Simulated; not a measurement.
A series of calculations on Ba₈SrZr₇O₂₄

## 1. Relaxation

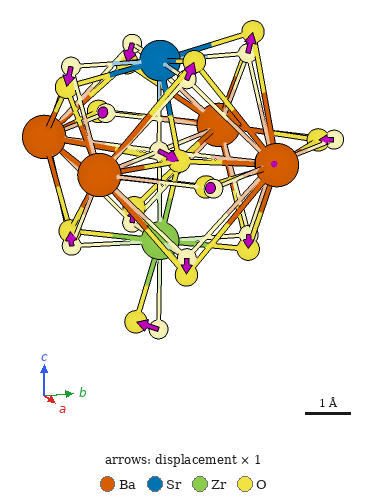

This is a relaxation of a defect cell of composition Ba₈SrZr₇O₂₄ (cell charge −2). The starting structure is drawn faded, the final one solid; purple arrows show the displacements, at their true length.

A ball-and-stick model of the atoms within 4.2 Å of the atom that moves most (axes of the cell of the calculation (origin shifted)), seen slightly off an axis.

All numbers below come from DFT, PBEsol, PAW, plane waves. (plane-wave cutoff 420 eV; k-point mesh 1 × 1 × 1; mesh shifted by (0.25, 0.25, 0.25); no spin polarisation; atoms relaxed in a fixed cell; force threshold 0.03 eV/Å; at most 80 steps)

What happened in the run?

Answer. Over 6 geometry steps the energy falls by 3.720 eV per cell of the calculation. The largest force component goes from 5.7 to 0.02 eV/Å. The largest move is that of an O atom, 0.57 Å along [3 2 −1]. By element the largest moves are O 0.57 Å, Ba 0.13 Å, Zr 0.05 Å, Sr 0.03 Å. The cell stays as it was. Among the contacts that change: Ba–O 2.941 → 3.505 Å, Ba–O 2.955 → 3.467 Å, Ba–O 2.979 → 2.558 Å, Ba–O 2.939 → 3.359 Å. Among the angles between lasting bonds that change: Sr–O–Zr 178.4° → 150.5°, Ba–O–Ba 179.2° → 157.1°, Ba–O–Zr 90.2° → 109.1°.

Limits of the set-up: the periodic images lie only 8.4 Å apart, so the values are limited by the cell's size; the cell is charged, on a uniform background, and energies carry no finite-size correction.

## 2. Relaxation

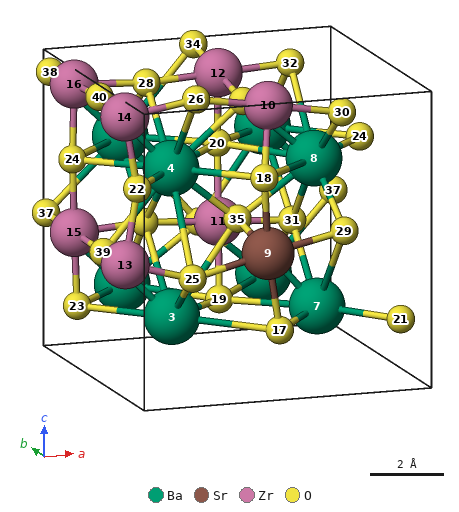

This is the input geometry for a relaxation of a defect cell of composition Ba₈SrZr₇O₂₄ (cell charge −2). Style: ball-and-stick. Shown: the cell of the calculation (origin shifted), slightly off an axis.

The calculation used DFT, HSE06, PAW, plane waves.

Input file:
```yaml
crystal:
  lattice:
    - [8.361961, 0.000000, 0.000000]
    - [0.000000, 8.361961, 0.000000]
    - [0.000000, 0.000000, 8.361961]
  atoms:
    - { symbol: Ba, position: [0.002045, 0.997349, 0.002649] }
    - { symbol: Ba, position: [0.994006, 0.994061, 0.503582] }
    - { symbol: Ba, position: [0.998559, 0.494318, 0.003455] }
    - { symbol: Ba, position: [0.999298, 0.504881, 0.501651] }
    - { symbol: Ba, position: [0.496177, 0.003385, 0.000148] }
    - { symbol: Ba, position: [0.494743, 0.009252, 0.494775] }
    - { symbol: Ba, position: [0.507603, 0.504180, 0.997885] }
    - { symbol: Ba, position: [0.496883, 0.503979, 0.497533] }
    - { symbol: Sr, position: [0.248389, 0.251464, 0.250447] }
    - { symbol: Zr, position: [0.248925, 0.251355, 0.749838] }
    - { symbol: Zr, position: [0.249407, 0.749390, 0.249571] }
    - { symbol: Zr, position: [0.249761, 0.750885, 0.750818] }
    - { symbol: Zr, position: [0.750837, 0.250644, 0.251116] }
    - { symbol: Zr, position: [0.749187, 0.250482, 0.749708] }
    - { symbol: Zr, position: [0.749153, 0.751009, 0.250194] }
    - { symbol: Zr, position: [0.748809, 0.751249, 0.750466] }
    - { symbol: O, position: [0.302191, 0.289039, 0.979627] }
    - { symbol: O, position: [0.215053, 0.192998, 0.520519] }
    - { symbol: O, position: [0.236941, 0.704134, 0.998290] }
    - { symbol: O, position: [0.261732, 0.792780, 0.504433] }
    - { symbol: O, position: [0.706975, 0.241884, 0.995962] }
    - { symbol: O, position: [0.796112, 0.259836, 0.502238] }
    - { symbol: O, position: [0.762939, 0.762549, 0.999589] }
    - { symbol: O, position: [0.737951, 0.737227, 0.501163] }
    - { symbol: O, position: [0.980888, 0.239011, 0.188975] }
    - { symbol: O, position: [0.998535, 0.254180, 0.788579] }
    - { symbol: O, position: [0.997412, 0.764223, 0.262904] }
    - { symbol: O, position: [0.998952, 0.748754, 0.736756] }
    - { symbol: O, position: [0.519002, 0.266037, 0.303214] }
    - { symbol: O, position: [0.503982, 0.248158, 0.708267] }
    - { symbol: O, position: [0.501715, 0.735403, 0.238376] }
    - { symbol: O, position: [0.500043, 0.751040, 0.765020] }
    - { symbol: O, position: [0.262832, 0.981104, 0.196780] }
    - { symbol: O, position: [0.249246, 0.995807, 0.793284] }
    - { symbol: O, position: [0.235659, 0.519210, 0.310478] }
    - { symbol: O, position: [0.248339, 0.501835, 0.709834] }
    - { symbol: O, position: [0.737686, 0.998863, 0.263082] }
    - { symbol: O, position: [0.751936, 0.000108, 0.737247] }
    - { symbol: O, position: [0.763510, 0.503014, 0.237364] }
    - { symbol: O, position: [0.749175, 0.501210, 0.762638] }
  symmetry: { detect: false }
kpoints:
  mp_grid: { grid: [1, 1, 1], shift: [0.25, 0.25, 0.25] }
hamiltonian:
  xc: hse06
total_charge: -2
scf:
  occupations: { method: fermi_dirac, width: 0.01 }
relax:
  f_tol: 0.03
  max_steps: 80
  escape_saddle: false
  adjacent_minimum: "off"
output:
  forces: true
  eigenvalues: true
  populations: true
  charged_corrections: { epsilon: 40 }
  eigenstates: { kpoints: [[0.25, 0.25, 0.25]], e_range: [-6.0, 6.0], localisation: true }
```

Launched with:
```bash
dft run in.yaml --threads 8 --pin off --max-ram 118750MiB --runs-dir r --events-out ev --progress --plain --backend cuda --devices 0, --max-vram 170GiB
```

> Predict the outcome.

After 5 geometry steps the energy has fallen by 34.7 meV per cell of the calculation. Largest force component: 0.25 eV/Å at the start, 0.025 eV/Å at the end. The largest move is that of O35, 0.21 Å along [−1 0 −1]. Largest moves by element: O 0.21 Å, Ba 0.09 Å, Sr 0.02 Å, Zr 0.02 Å. The cell stays as it was. Among the contacts that change: Ba3–O35 3.250 → 2.978 Å, Ba2–O25 3.336 → 3.100 Å, Ba3–O17 3.071 → 2.840 Å, Ba8–O35 2.690 → 2.901 Å. Bond angles that change, for instance: Ba3–O35–Zr11 84.0° → 90.7°, Ba3–O25–Sr9 92.3° → 86.0°, Ba3–O35–Ba4 91.1° → 97.4°. Cost: 22 s on 1 × NVIDIA GB200 with 8 threads of Arm Neoverse-V2, peak memory 2.5 GiB.

Final geometry:

```xyz
40
Lattice="8.3620 0.0000 0.0000 0.0000 8.3620 0.0000 0.0000 0.0000 8.3620" Properties=species:S:1:pos:R:3 pbc="T T T"
Ba    0.0246    8.3151    0.0091
Ba    8.3132    8.3495    4.1888
Ba    0.0609    4.1021    0.0673
Ba    8.3593    4.1723    4.2170
Ba    4.1903    8.3614    8.3313
Ba    4.1387    0.0696    4.1249
Ba    4.2331    4.2020    8.3532
Ba    4.1545    4.2246    4.1723
Sr    2.0950    2.0905    2.0904
Zr    2.0929    2.0898    6.2736
Zr    2.0908    6.2747    2.0935
Zr    2.0916    6.2716    6.2720
Zr    6.2716    2.0893    2.0926
Zr    6.2734    2.0910    6.2752
Zr    6.2733    6.2697    2.0923
Zr    6.2743    6.2704    6.2727
O     2.3900    2.4947    8.1946
O     1.7606    1.7301    4.3507
O     2.0048    5.9617    8.3363
O     2.1803    6.5919    4.2058
O     5.9511    2.0445    8.3394
O     6.5871    2.1353    4.2115
O     6.3421    6.3527    8.3576
O     6.1982    6.1926    4.1885
O     8.1985    1.8376    1.7037
O     8.3376    2.1409    6.5684
O     8.3400    6.5208    2.1521
O     8.3581    6.2426    6.1821
O     4.3466    2.3335    2.4913
O     4.2020    2.0387    5.9858
O     4.2055    6.0262    2.0314
O     4.1875    6.3066    6.3610
O     2.3674    8.1990    1.7138
O     2.0743    8.3403    6.5886
O     1.8158    4.3473    2.4608
O     2.1123    4.2117    5.9513
O     6.0391    8.3396    2.1733
O     6.3169    8.3570    6.2041
O     6.5052    4.2024    2.0128
O     6.2264    4.1865    6.3428
```

The end point in the same view:

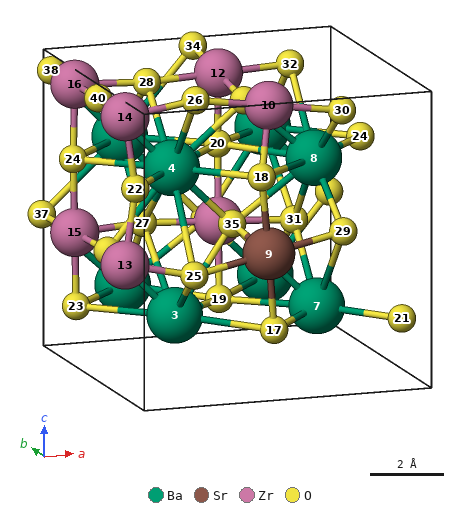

Limits of the set-up: the periodic images lie only 8.4 Å apart, so the values are limited by the cell's size; the cell is charged, on a uniform background, and energies carry no finite-size correction.

## 3. Defect

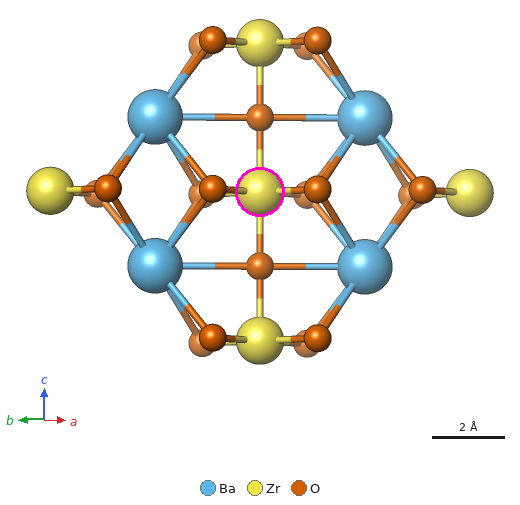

Perfect BaZrO3. A ball-and-stick model of the atoms within 6.0 Å of one point, in a slice 4.2 Å thick across the line of sight, seen from a free direction.

Level of theory: DFT, PBEsol, PAW, plane waves. Set-up: plane-wave cutoff 420 eV; k-point mesh 1 × 1 × 1; mesh shifted by (0.25, 0.25, 0.25); no spin polarisation. Fermi-Dirac smearing of 0.01 eV. A uniform background neutralises the charged cell. The axes drawn are those of the host's conventional cell.

A zirconium atom is replaced by strontium at the ringed place, in charge state −2. The supercell has 40 sites, and the atoms are relaxed at the host's cell.

**Predict the relaxed surroundings of the defect.**

In the host the Zr atom has 6 O at 2.09 Å; the Sr atom ends with 6 O at 2.30 to 2.33 Å. Of the host's atoms, an oxygen atom moves furthest from its site, by 0.59 Å.

The relaxed defect, seen from the same direction:

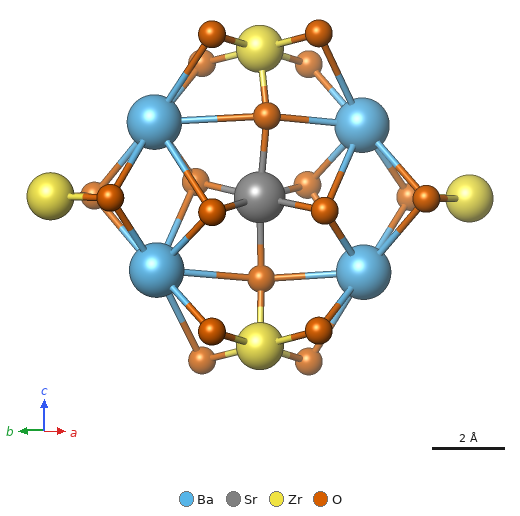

Limits of the set-up: the periodic images lie only 8.4 Å apart, so the values are limited by the cell's size; the cell is charged, on a uniform background, and energies carry no finite-size correction.

## 4. Defect

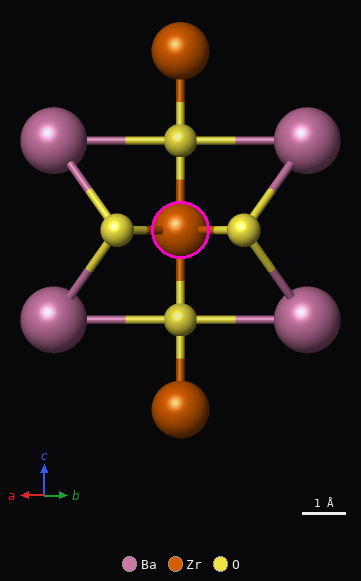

Perfect BaZrO3. A ball-and-stick model of the atoms within 4.6 Å of one point, in a slice 3.4 Å thick across the line of sight, seen along [110].

Computed with an electronic-structure code, DFT, PBEsol, PAW, plane waves. Settings: plane-wave cutoff 420 eV; k-point mesh 1 × 1 × 1; mesh shifted by (0.25, 0.25, 0.25); collinear spin. Fermi-Dirac smearing of 0.01 eV. The axes drawn are those of the host's conventional cell.

A zirconium atom is replaced by strontium at the ringed place, in charge state 0. The supercell has 40 sites, and the atoms are relaxed at the host's cell.

How do the neighbours respond?

Answer. In the host the Zr atom has 6 O at 2.09 Å; the Sr atom ends with 6 O at 2.28 to 2.32 Å. Of the host's atoms, an oxygen atom moves furthest from its site, by 0.56 Å. The cell's net moment is 2.00 μB.

The relaxed defect, seen from the same direction:

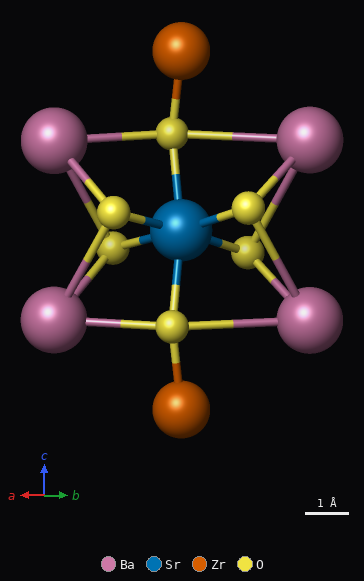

Limits of the set-up: the periodic images lie only 8.4 Å apart, so the values are limited by the cell's size.
